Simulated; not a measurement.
**AlGa₃N₄: band-structure calculation**

- system: AlGa₃N₄ (Cm, 8 atoms in the cell)
- method: DFT, r2SCAN, plane waves, PAW, no spin polarisation

The structure was built on a prototype by a generator; it need not be a known phase. The geometry comes from this level: r2SCAN. Figures and captions count atoms from 1; the log counts them from 0 in places.

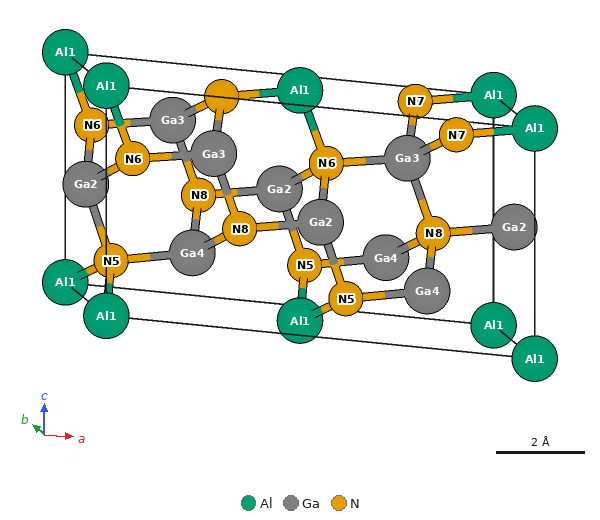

**Figure 1.** The structure (ball-and-stick view of the cell 2 times as large as that of the calculation, set on its symmetry axes, seen slightly off an axis; atoms are numbered from 1 in the order of the input). An atom can appear more than once, as a periodic image.

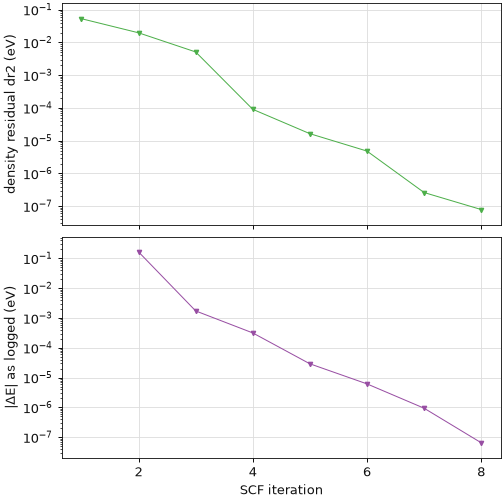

**Figure 2.** Convergence of the self-consistent field: density residual dr2 and size of the energy change against the SCF iteration. The residual falls at every step.

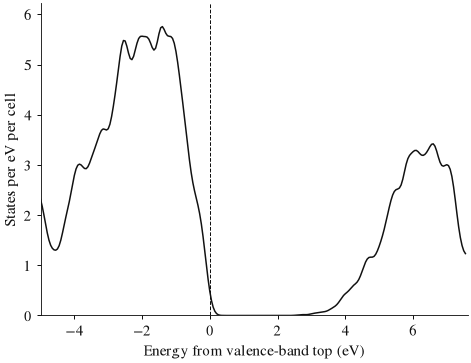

**Figure 3.** Density of states (the curve is built from the levels of the k mesh with Gaussians 0.3 eV wide, which also blur the band edges), with energies from the valence-band top. There is a gap of 2.72 eV on the k-point mesh. Small ripples come from the finite k-point mesh.

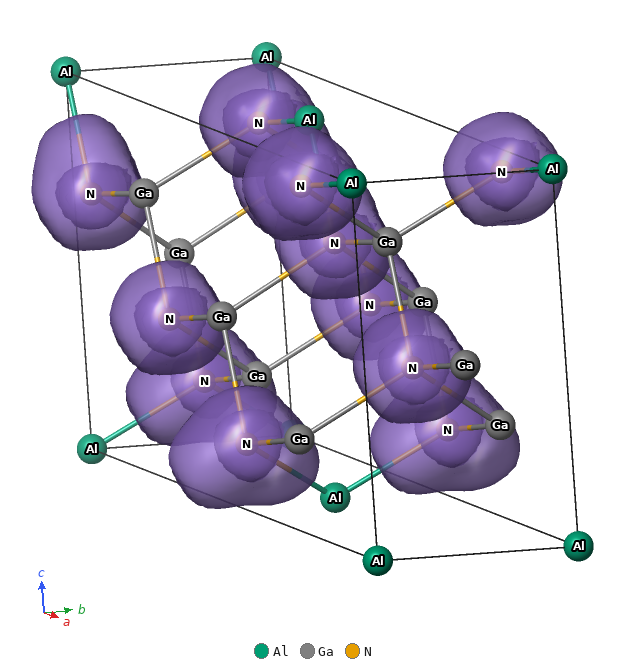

**Figure 4.** Isosurface of the ELF at 0.75 (purple), seen slightly off an axis. Core shells and regions of very low density are left out. Sticks mark near contacts. The outline is the cell set on symmetry axes. Along the contacts the grid gives the following. Al–N (1.89 Å): the ELF is about 0.90 at the midpoint. Ga–N (1.94 Å): the ELF is about 0.50 at the midpoint. Core electrons are frozen (PAW), so the fields are smoothed inside the atomic spheres.

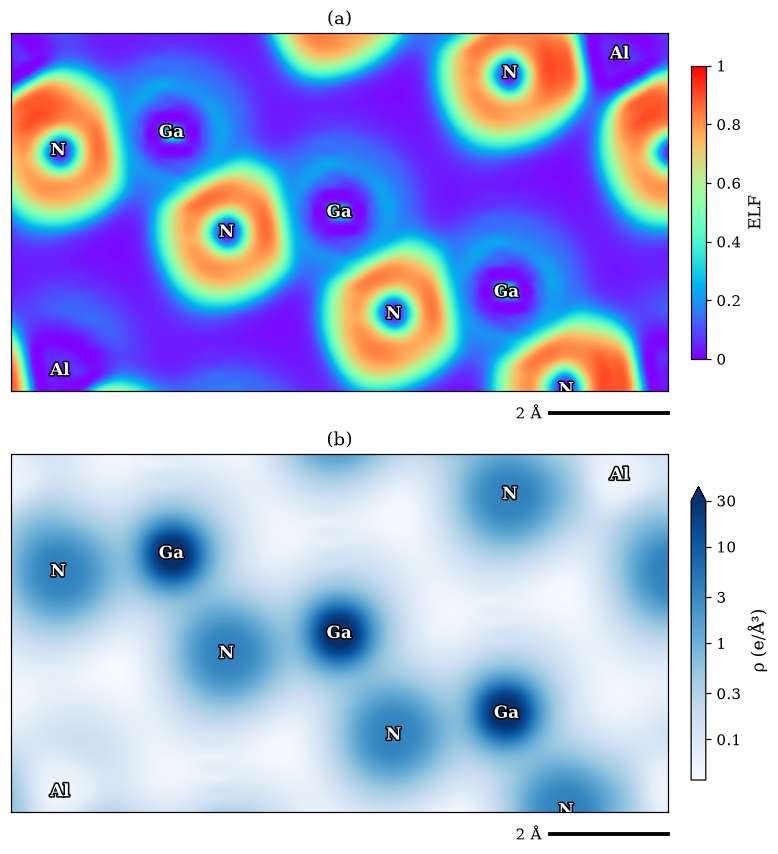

**Figure 5.** (a) ELF; (b) valence pseudo-density on the (010) plane of the conventional cell. Al–N (1.89 Å): ρ is about 0.71 e/Å³ halfway; the ELF is about 0.90 at the midpoint. Ga–N (1.94 Å): ρ is about 0.76 e/Å³ halfway; the ELF is about 0.50 at the midpoint. Away from the nuclei the density in this plane falls to 0.04 e/Å³ at its lowest.

The input and output of the run follow.

Input
```yaml
crystal:
  lattice:
    - [5.2370103607, -1.5793188279, -0.0016481708]
    - [5.2370103607, 1.5793188279, -0.0016481708]
    - [-0.9538789187, 0.0, 5.3837798415]
  atoms:
    - { symbol: Al, position: [0.0002048516, 0.0002048516, 0.00056384] }
    - { symbol: Ga, position: [0.5001998679, 0.5001998679, 0.4998101076] }
    - { symbol: Ga, position: [0.2508209095, 0.2508209095, 0.7520851126] }
    - { symbol: Ga, position: [0.7488507415, 0.7488507415, 0.2476643381] }
    - { symbol: "N", position: [0.5592983453, 0.5592983453, 0.178772426] }
    - { symbol: "N", position: [0.0617714473, 0.0617714473, 0.6948829984] }
    - { symbol: "N", position: [0.8173941364, 0.8173941364, 0.9392763367] }
    - { symbol: "N", position: [0.3114597004, 0.3114597004, 0.4369448407] }
kpoints:
  mp_grid: { grid: [8, 8, 6] }
  band_path:
    path:
      - [0.0, 0.0, 0.0]
      - [-0.2734522625, 0.2734522625, 0.0]
      - [-0.7265477375, -0.2734522625, 0.0]
      - [-0.5, -0.5, 0.0]
      - [-0.5, -0.5, 0.5]
      - [-0.7343994438, -0.2656005562, 0.5]
      - [-0.2656005562, 0.2656005562, 0.5]
      - [0.0, 0.0, 0.5]
      - [-0.5, 0.0, 0.5]
    npoints: 1
hamiltonian:
  xc: r2scan
scf:
  occupations: { method: fixed }
  n_extra_bands: 6
output:
  forces: true
  stress: true
  eigenvalues: true
  write_density: true
  write_potential: true
  elf: true
  volumetric_format: npy
```

Run as:
```bash
dft run input.yaml --threads 4 --pin off --max-ram 6451MiB --backend cpu --events-out ev --progress --plain --runs-dir out
```

Output
```
scf.n_extra_bands = 6 over 31 filled bands (N_el = 62.0): the run solves 37 bands
Engine: dft, aarch64-unknown-linux-gnu
Pseudopotentials: kind: paw
Pseudopotential: Al, paw, valence charge 3, recommended cutoff 500 eV (meta_gga), Al.paw
Pseudopotential: Ga, paw, valence charge 13, recommended cutoff 500 eV (meta_gga), Ga.paw
Pseudopotential: N, paw, valence charge 5, recommended cutoff 500 eV (meta_gga), N.paw
Functional definition: r2SCAN
  parameter k0 = 0.174
  parameter k1 = 0.065
  parameter a1 = 4.9479
  exchange = r2scan_x(k0 = k0, k1 = k1, a1 = a1)
  correlation = r2scan_c
Crystal: 8 atoms, lattice volume = 89.053 Å³
Basis set: ecut = 500 eV, 2229 PW (Γ), exchange–correlation on 160×160×160 points (64 copies of the dense FFT grid, shifted against one another)
Bands: 37, of which v1, the nominal top of the filled ones, is band 31 counted from 1 (30 counted from 0)
Symmetry: 2 space group operations
Space group: Cm (ITA 8), of the structure as read, at distance tolerance 4.5e-5 Å
k-points: 114 of 384 (time reversal used)
Non-local potential: Al, projectors of the file, l = 0: 2, l = 1: 2, l = 2: 1
Non-local potential: Ga, projectors of the file, l = 0: 2, l = 1: 2, l = 2: 3, l = 3: 1
Non-local potential: N, projectors of the file, l = 0: 2, l = 1: 2, l = 2: 1
PAW form: soft (Blöchl's): semilocal exchange-correlation on the pseudo side does not see the compensation charge
PAW frozen core: Al, regenerated for the run's functional (the file was generated under x = pbe(κ = 0.804, μ = 0.2195149727645171), c = pbe(β = 0.06672455060314922))
PAW frozen core: Ga, regenerated for the run's functional (the file was generated under x = pbe(κ = 0.804, μ = 0.2195149727645171), c = pbe(β = 0.06672455060314922))
PAW frozen core: N, regenerated for the run's functional (the file was generated under x = pbe(κ = 0.804, μ = 0.2195149727645171), c = pbe(β = 0.06672455060314922))
PAW one-centre angular grid: Al, 302 points (default); XC on 160 Gauss nodes
PAW one-centre angular grid: Ga, 590 points (default); XC on 160 Gauss nodes
PAW one-centre angular grid: N, 302 points (default); XC on 160 Gauss nodes
Initial density: superposition of atomic densities (neutral atoms: chi_scale 0, normalization atom), corrected by the library's trained network
Initial wavefunctions: pseudopotential atomic-orbital guess
Functional: x = r2scan, c = r2scan; τ floored in thin density (d = 2e-4 eV/Å³)
SCF iter   1: F=—  HF=-13457.383426 eV  |F-HF|=—  |Δ(HF+E_count)|=         —  Δρ=1.12e-2  dr2=5.31e-2  dr2_τ=4.39e-1  ethr=1.77e-3  ⟨swp⟩=4.6  Hψ=14395  notcnv=0  defer=415
preconditioner: auto → Resta (q_TF=auto, 2.569 Å⁻¹)  ε∞=4.5  [insulator: Δε(μ)=2.687 eV  Ē_g=16.583 eV  n_scr=28 (ndim 8)  ℏωp=31.0 eV  f_vac=0.000  ε∞_Penn≈4.5]
SCF iter   2: F=—  HF=-13457.548489 eV  |F-HF|=—  |Δ(HF+E_count)|=   1.65e-1  Δρ=5.57e-3  dr2=1.97e-2  dr2_τ=4.56e-4  ethr=8.57e-5  ⟨swp⟩=3.0  Hψ=9155  notcnv=0  defer=456
SCF iter   3: F=—  HF=-13457.546761 eV  |F-HF|=—  |Δ(HF+E_count)|=   1.73e-3  Δρ=3.40e-3  dr2=5.13e-3  dr2_τ=2.16e-4  ethr=3.18e-5  ⟨swp⟩=2.9  Hψ=7397  notcnv=0  defer=456
SCF iter   4: F=—  HF=-13457.546446 eV  |F-HF|=—  |Δ(HF+E_count)|=   3.16e-4  Δρ=3.29e-4  dr2=9.09e-5  dr2_τ=3.04e-5  ethr=8.27e-6  ⟨swp⟩=2.8  Hψ=7150  notcnv=0  defer=456
SCF iter   5: F=—  HF=-13457.546475 eV  |F-HF|=—  |Δ(HF+E_count)|=   2.91e-5  Δρ=1.63e-4  dr2=1.64e-5  dr2_τ=1.69e-6  ethr=1.47e-7  ⟨swp⟩=2.1  Hψ=7547  notcnv=0  defer=408
SCF iter   6: F=—  HF=-13457.546481 eV  |F-HF|=—  |Δ(HF+E_count)|=   6.17e-6  Δρ=6.77e-5  dr2=4.83e-6  dr2_τ=6.63e-7  ethr=2.65e-8  ⟨swp⟩=2.0  Hψ=7540  notcnv=0  defer=431
SCF iter   7: F=—  HF=-13457.546480 eV  |F-HF|=—  |Δ(HF+E_count)|=   9.43e-7  Δρ=1.69e-5  dr2=2.62e-7  dr2_τ=2.39e-8  ethr=7.79e-9  ⟨swp⟩=2.0  Hψ=6323  notcnv=0  defer=437
SCF iter   8: F=-13457.546480 eV  HF=-13457.546480 eV  |F-HF|=4.57e-8  |Δ(HF+E_count)|=   6.54e-8  Δρ=9.11e-6  dr2=7.93e-8  dr2_τ=4.33e-9  ethr=1.61e-10  ⟨swp⟩=15.9  Hψ=33009  notcnv=0
SCF 1 converged in 8 iterations: F = -13457.546480 eV  dr2 = 7.93e-8
  greatest PAW one-centre occupation: 0.995 electrons in one spin orbital (limit 2), on the Ga atom at site 1 (counted from 0), in its partial waves of l = 2
NSCF: frozen V_eff on 9 k-points
SCF converged after 8 iterations
Free energy (F): -13457.546480 eV
Harris-Foulkes:  -13457.546480 eV  (|F-HF|=4.57e-8)
Internal energy: -13457.546480 eV  (E = F + TS)
E sigma→0 (E₀):  -13457.546480 eV
Fermi energy:    8.871167 eV
--- Per-component energies (eV) ---
  E_band       = -45.898311
  E_kinetic    = 901.675172
  E_local      = -6595.412116  (includes V_loc(G=0)·N_el)
  E_nonlocal   = 1483.423670
  E_hartree    = 3032.251306
  E_xc         = -464.157514
  E_vxc        = -550.066321  (∫ρ·V_xc dr)
  E_paw        = -7014.084498  (= ΣΔE_a)
  E_vpaw       = -1379.980484  (= ΣTr[D̂ρ^β])
  E_aug_tail   = -0.000039  (compensation charges beyond the density's cutoff)
  E_vtau       = 29.952380  (kinetic-family band-sum trace: ∫τ·v_τ [+ j·A + Jᵃ·Aᵃ] dr)
  E_ewald      = -4799.104886
  E_core_change = -2.137576  (= ΣΔE_core)
  E_smearing   = -0.000000  (= −TS)
  E_closure    = 0.000000  (closes the sum)
  Σ components = -13457.546480   (vs F -13457.546480, Δ=0.00e0)
--- Forces (eV/Å), atoms counted from 1 ---
  atom   1  Al     0.00004688     0.00000000    -0.00073479
  atom   2  Ga     0.00005005    -0.00000000     0.00014050
  atom   3  Ga    -0.00020247    -0.00000000     0.00001853
  atom   4  Ga    -0.00018559    -0.00000000    -0.00001589
  atom   5  N     -0.00027558     0.00000000    -0.00079393
  atom   6  N     -0.00035422     0.00000000     0.00125231
  atom   7  N      0.00136835    -0.00000000     0.00022862
  atom   8  N     -0.00043010     0.00000000    -0.00009328
  max |Σ_I F_I| component: 1.73e-5 eV/Å
--- Stress (GPa, compression-positive) ---
       -0.003967      -0.000000      -0.000442
       -0.000000      -0.004196       0.000000
       -0.000367       0.000000      -0.007910
  P = ⅓ Tr σ = -0.0054 GPa (-0.054 kbar)
--- Band table (eV; the first three rows and the last of 114) ---
  k-point 0: bands = ["-7.7156", "-6.7252", "-6.4774", "-6.2762", "-4.8421", "-4.8369", "-4.8186", "-4.7531", "-4.7384", "-4.6562", "-4.6508", "-4.5942", "-4.5609", "-4.5066", "-4.5020", "-4.4598", "-3.7244", "-3.6397", "-3.2288", "1.9122", "2.8673", "3.2953", "5.7229", "5.9298", "6.9116", "7.0903", "7.9020", "7.9391", "8.7973", "8.8457", "8.8712", "11.5883", "14.5900", "15.0039", "15.0233", "17.4146", "18.2517"]
  k-point 1: bands = ["-7.6401", "-6.7508", "-6.4919", "-6.2896", "-4.8332", "-4.8332", "-4.8070", "-4.7567", "-4.7373", "-4.6579", "-4.6459", "-4.5971", "-4.5603", "-4.5173", "-4.5037", "-4.4684", "-3.9687", "-3.5999", "-3.1563", "2.0323", "3.0165", "3.6637", "4.9805", "6.6826", "6.9383", "7.2111", "7.4706", "7.8617", "8.2287", "8.7258", "8.7485", "12.1440", "14.8550", "15.0581", "15.2155", "17.4533", "17.9352"]
  k-point 2: bands = ["-7.4312", "-6.8844", "-6.5011", "-6.3147", "-4.8263", "-4.8146", "-4.7781", "-4.7475", "-4.7305", "-4.6667", "-4.6338", "-4.6033", "-4.5583", "-4.5402", "-4.5080", "-4.4858", "-4.3226", "-3.5108", "-3.1708", "2.3738", "3.2833", "4.5095", "4.5681", "6.4496", "7.0356", "7.0568", "7.4482", "7.4528", "7.7149", "8.4318", "8.4900", "13.1628", "14.8102", "15.2841", "15.9741", "17.0677", "17.6240"]
  k-point 113: bands = ["-6.9924", "-6.8121", "-6.7106", "-6.4036", "-4.7955", "-4.7828", "-4.7225", "-4.7180", "-4.7124", "-4.6886", "-4.5907", "-4.5736", "-4.5550", "-4.5055", "-4.4810", "-4.3883", "-4.3225", "-4.0943", "-3.9236", "3.8773", "3.9955", "4.3079", "4.8363", "6.7112", "6.7864", "6.8817", "7.0992", "7.1670", "7.2938", "8.2113", "8.4604", "14.3635", "14.5247", "14.7617", "15.2080", "17.1108", "17.6072"]
```

File bands.tsv
```
# k_distance	band_0	band_1	band_2	band_3	band_4	band_5	band_6	band_7	band_8	band_9	band_10	band_11	band_12	band_13	band_14	band_15	band_16	band_17	band_18	band_19	band_20	band_21	band_22	band_23	band_24	band_25	band_26	band_27	band_28	band_29	band_30	band_31	band_32	band_33	band_34	band_35	band_36
# fermi_ev = 8.871167
# lock_threshold_ev = 1e-6
# [0, 0, 0] at k_distance = 0.000000
# [-0.2734522625, 0.2734522625, 0] at k_distance = 1.087907
# [-0.7265477375, -0.2734522625, 0] at k_distance = 1.725103
# [-0.5, -0.5, 0] at k_distance = 2.626404
# [-0.5, -0.5, 0.5] at k_distance = 3.209965
# [-0.7343994438, -0.2656005562, 0.5] at k_distance = 4.142504
# [-0.2656005562, 0.2656005562, 0.5] at k_distance = 4.764280
# [0, 0, 0.5] at k_distance = 5.820949
# [-0.5, 0, 0.5] at k_distance = 6.861159
# levels_relative_to = fermi_ev
# free_energy_ev = -13457.546480
# largest_residual_norms_ev = 4.893e-4 2.229e-4 3.442e-4 3.426e-4 9.877e-4 9.488e-4 1.249e-3 1.191e-3 1.272e-3 2.074e-3 1.696e-3 2.096e-3 9.462e-4 1.126e-3 1.886e-3 7.948e-4 2.292e-3 1.976e-4 1.715e-4 5.923e-4 5.499e-4 7.424e-4 5.317e-4 5.964e-4 8.722e-4 8.073e-4 6.982e-4 7.338e-4 1.670e-3 1.360e-3 1.522e-3 1.093e-3 6.129e-4 5.880e-4 8.795e-4 1.574e-3 2.011e-3
0.000000	-16.586797	-15.596322	-15.348535	-15.147389	-13.713292	-13.708048	-13.689757	-13.624236	-13.609530	-13.527336	-13.522015	-13.465335	-13.432090	-13.377797	-13.373125	-13.330943	-12.595601	-12.510881	-12.099986	-6.958971	-6.003838	-5.575858	-3.148285	-2.941408	-1.959569	-1.780878	-0.969139	-0.932035	-0.073907	-0.025433	0.000000	2.717084	5.718812	6.132781	6.152097	8.543391	9.380486
1.087907	-15.598895	-15.430125	-15.288740	-15.007869	-13.623398	-13.609206	-13.594825	-13.556803	-13.533318	-13.496959	-13.483993	-13.431392	-13.412238	-13.389396	-13.359143	-12.780788	-12.380139	-12.348259	-11.836810	-5.761141	-5.723093	-5.591003	-4.963280	-3.931114	-3.567380	-3.294241	-2.772268	-2.634180	-1.895501	-1.744155	-1.188175	5.957630	6.102054	6.729336	7.610293	7.962947	8.549893
1.725103	-15.598895	-15.430125	-15.288740	-15.007869	-13.623398	-13.609206	-13.594825	-13.556803	-13.533318	-13.496959	-13.483993	-13.431392	-13.412238	-13.389396	-13.359143	-12.780788	-12.380139	-12.348259	-11.836810	-5.761141	-5.723093	-5.591003	-4.963280	-3.931114	-3.567380	-3.294241	-2.772268	-2.634180	-1.895501	-1.744155	-1.188175	5.957630	6.102054	6.729336	7.610293	7.962947	8.549893
2.626404	-16.071534	-15.885985	-15.501057	-15.121048	-13.683162	-13.680115	-13.654896	-13.621170	-13.593794	-13.523888	-13.458709	-13.409884	-13.385259	-13.384470	-13.381158	-13.362778	-13.326255	-12.574192	-12.053683	-6.959689	-5.949301	-4.140395	-3.500979	-2.630463	-2.608388	-1.052141	-0.962162	-0.719171	-0.583337	-0.325373	-0.322135	3.840069	4.964602	5.082006	5.943556	7.877551	9.560611
3.209965	-15.863553	-15.683223	-15.581748	-15.274778	-13.666628	-13.653973	-13.593659	-13.589179	-13.583577	-13.559766	-13.461852	-13.444792	-13.426204	-13.376652	-13.352158	-13.259444	-13.193620	-12.965443	-12.794726	-4.993891	-4.875666	-4.563292	-4.034827	-2.159964	-2.084771	-1.989440	-1.771943	-1.704175	-1.577353	-0.659836	-0.410747	5.492361	5.653537	5.890571	6.336787	8.239643	8.736080
4.142504	-15.601326	-15.440692	-15.272812	-14.979048	-13.652042	-13.614176	-13.598728	-13.540097	-13.529498	-13.506494	-13.468249	-13.431480	-13.404434	-13.332444	-13.328593	-12.709309	-12.290271	-12.240265	-12.072387	-6.784185	-6.582972	-5.818946	-5.223282	-2.978636	-2.905139	-2.446054	-2.347738	-1.988399	-1.765045	-1.263436	-1.155383	4.480224	4.591988	6.334348	6.851018	7.628413	8.381794
4.764280	-15.601326	-15.440692	-15.272812	-14.979048	-13.652042	-13.614176	-13.598728	-13.540097	-13.529498	-13.506494	-13.468249	-13.431480	-13.404434	-13.332444	-13.328593	-12.709309	-12.290271	-12.240265	-12.072387	-6.784185	-6.582972	-5.818946	-5.223282	-2.978636	-2.905139	-2.446054	-2.347738	-1.988399	-1.765045	-1.263436	-1.155383	4.480224	4.591988	6.334348	6.851018	7.628413	8.381794
5.820949	-16.040156	-15.992859	-15.366093	-15.198663	-13.693979	-13.676655	-13.651058	-13.592285	-13.548045	-13.546431	-13.516748	-13.474005	-13.427887	-13.413400	-13.385790	-13.382194	-13.365348	-12.307301	-12.106795	-6.097123	-5.850616	-3.775555	-3.546404	-3.347637	-2.796772	-1.685019	-1.449875	-1.000330	-0.969915	-0.743901	-0.671966	5.148332	5.399615	6.896476	7.008346	8.257627	8.758925
6.861159	-15.608367	-15.443632	-15.267970	-14.973415	-13.652080	-13.614849	-13.596801	-13.547802	-13.524733	-13.520721	-13.461340	-13.429327	-13.397853	-13.331320	-13.328281	-12.718211	-12.296733	-12.235010	-11.989363	-6.980161	-6.109548	-5.998577	-5.371778	-3.148840	-2.937596	-2.610638	-2.601031	-1.906646	-1.772226	-0.931089	-0.907234	3.785492	5.623739	6.022787	6.129357	7.501916	8.548900
```

Summary

| quantity | value |
| --- | --- |
| outcome | converged |
| space group (tolerance 0.01 Å) | Cm (8) |
| electrons treated | 62 |
| free energy | −13457.5465 eV |
| Fermi energy | 8.871 eV |
| gap on the k-point mesh | 2.72 eV |
| pressure | −0.01 GPa |
| largest force (length of the vector) | 0.001 eV/Å |
| hardware | 4 threads of Arm Neoverse V1, 24 GiB of memory available, shared host |
| wall time | 30 s (CPU time 2 min) |
| peak memory | 0.81 GiB |
